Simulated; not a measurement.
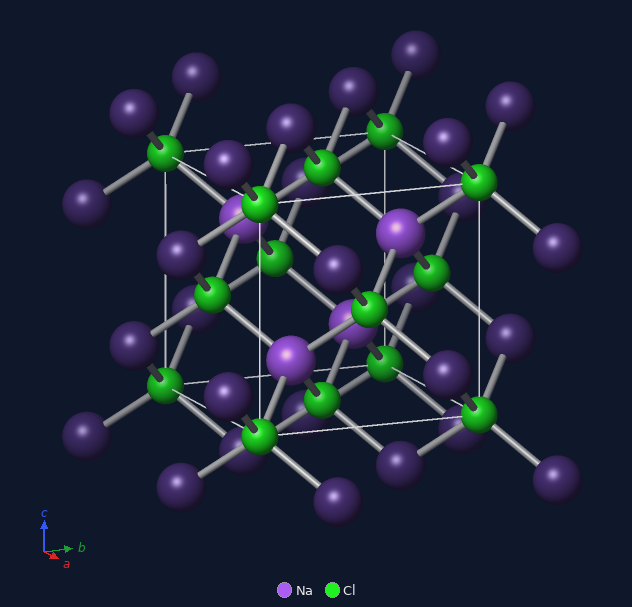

We look at a ball-and-stick model of the crystal slightly off an axis. The parallelepiped is the conventional unit cell. Every bond is drawn to its end, so some atoms lie outside the box, in fainter colours.

NaCl, zinc blende (sphalerite type), space group F-43m (No. 216), a = 6.251 Å, b = 6.251 Å, c = 6.251 Å, α = 90.00°, β = 90.00°, γ = 90.00°. The initial geometry was a structure type filled with these elements by a generator (whether the compound takes this form wasn't checked). Earlier steps of the study may have refined or changed the cell and positions. It was the input of a calculation with the program.

This one geometry was computed with an electronic-structure code (DFT, plane waves, PAW) at three levels of theory: LDA, r2SCAN and PBE.

### Which level gives the highest pressure at this volume, and what does that say about its equilibrium volume?

Highest: PBE (0.0 GPa), which points to the largest equilibrium volume. Lowest, with the smallest volume: LDA (-1.8 GPa). Levels within 0.5 GPa of each other can't be told apart.

### How does the band gap change with the level of theory?

LDA: a gap of 4.46 eV, direct; PBE: a gap of 4.85 eV, direct; r2SCAN: a gap of 5.47 eV, direct.

### Collect the results in a table.

| level | cutoff (eV) | k-mesh of the run's cell | gap (eV) | pressure (GPa) |
| --- | --- | --- | --- | --- |
| LDA | 420 | 6×6×6 | 4.46 | -1.8 |
| r2SCAN | 500 | 6×6×6 | 5.47 | -0.6 |
| PBE | 420 | 6×6×6 | 4.85 | 0.0 |

Gaps are taken on the k-mesh, the band path or extra points of each run.

Wall-clock times with 2 atoms in the input: LDA single point, 13 s; PBE single point, 13 s; r2SCAN single point, 22 s. They ran on one thread of Arm Neoverse V2. Launch command: `dft run input.yaml --threads 1 --pin off --max-ram 2048MiB --backend cpu --events-out ev --progress --plain --runs-dir out`. This isn't a like-for-like benchmark. The hosts were shared with other jobs. The program was a development build.
